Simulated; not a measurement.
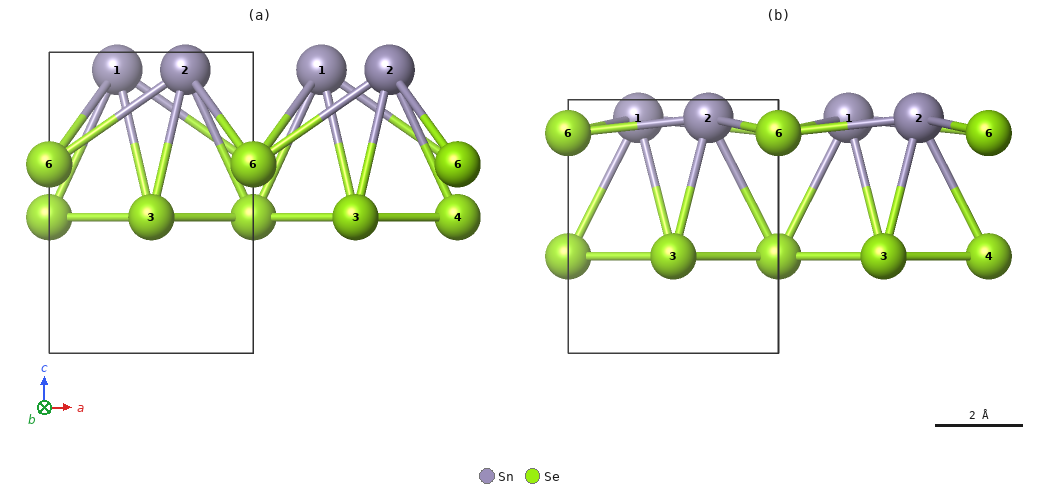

The structure of crystalline SnSe$_{2}$ (a generated structure, set up in P6mm) (coarse preliminary run) before (left) and after (right) a relaxation, at one scale.

A ball-and-stick model of the cell of the calculation, repeated 2 × 1 × 1 with one cell outlined, seen along the b axis.

All numbers below come from DFT PBE, scalar-relativistic, plane waves, PAW. (plane-wave cutoff 420 eV; k-point mesh 6 × 6 × 4; occupations gaussian; smearing width 0.1 eV; no spin polarisation; cell and atoms relaxed; force threshold 0.04 eV/Å; at most 70 steps)

What changed between the two?

The energy falls by 405 meV per atom in 11 accepted moves (12 points after the start). Largest force component: 0.71 eV/Å at the start, 0.0032 eV/Å at the end. Pressure: −0.45 GPa at the start and 0.04 GPa at the end. The SCF was repeated once at an unchanged geometry on a basis and grid sized afresh for the cell, which shifted the energy by 0.1 meV per atom at most. The atom that moves furthest relative to the cell is a Se atom (1.40 Å along +c). Largest moves by element: Se 1.40 Å, Sn 0.08 Å. The volume changes by −10.6 %, with a = b 5.425 → 5.586 Å (+3.0 %), c 6.918 → 5.834 Å (−15.7 %). Some distances before and after: Se–Se 2.973 → 3.980 Å, Se–Sn 3.858 → 3.100 Å, Se–Sn 3.814 → 3.244 Å, Se–Sn 3.736 → 3.571 Å. The space group stays P6mm (No. 183). The run took 3.8 min on 1 thread of Arm Neoverse V2, on a shared host, peak memory 0.48 GiB.

Limits of the set-up: without a dispersion correction the spacing of layers or molecules that only dispersion holds together is unreliable.
